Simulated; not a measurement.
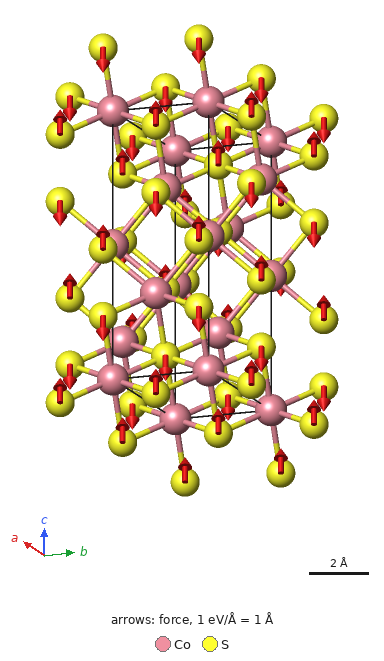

Starting geometry of crystalline CoS (a generated structure, set up in P6_3/mmc) with the computed forces as red arrows. A ball-and-stick model of the cell of the calculation, seen from a free direction.

Case: stacking ABAC.

All numbers below come from an electronic-structure code, DFT PBE, scalar-relativistic, plane waves, PAW. Settings: plane-wave cutoff 420 eV; k-point mesh 12 × 12 × 5; occupations gaussian; smearing width 0.1 eV; no spin polarisation; cell and atoms relaxed; force threshold 0.01 eV/Å; at most 45 steps.

**What follows when this structure is relaxed?**

It isn't relaxed: the largest force vector, on S atoms, is 1.00 eV/Å. The atoms end up moving mostly along the starting forces (cosine between the two patterns 1.00). The largest moves relative to the cell, 0.042 Å, are those of S atoms. Co stays in place. Cell: a = b 3.301 → 3.130 Å (−5.2 %), c 10.781 → 11.932 Å (+10.7 %). Volume −0.5 %. Near-neighbour distances that change, for instance: S–S 2.695 → 3.067 Å, Co–S 2.334 → 2.370 Å, Co–S 2.334 → 2.316 Å. Bond angles that change, for instance: S–Co–S 70.5° → 80.6°, Co–S–Co 90.0° → 82.6°, S–Co–S 90.0° → 82.6°. The space group stays P6_3/mmc (No. 194). The energy falls by 51.5 meV per atom in 7 accepted moves (9 points after the start). Largest force component: 1 eV/Å at the start, 0.0004 eV/Å at the end. The pressure goes from 2.22 to 0.00 GPa. The SCF was repeated twice at an unchanged geometry on a basis and grid sized afresh for the cell, which shifted the energy by 1.6 meV per atom at most. Cost: 63 s on 2 threads of Intel(R) Xeon(R) Platinum 8488C (Sapphire Rapids), with other jobs on the host, peak memory 0.64 GiB.
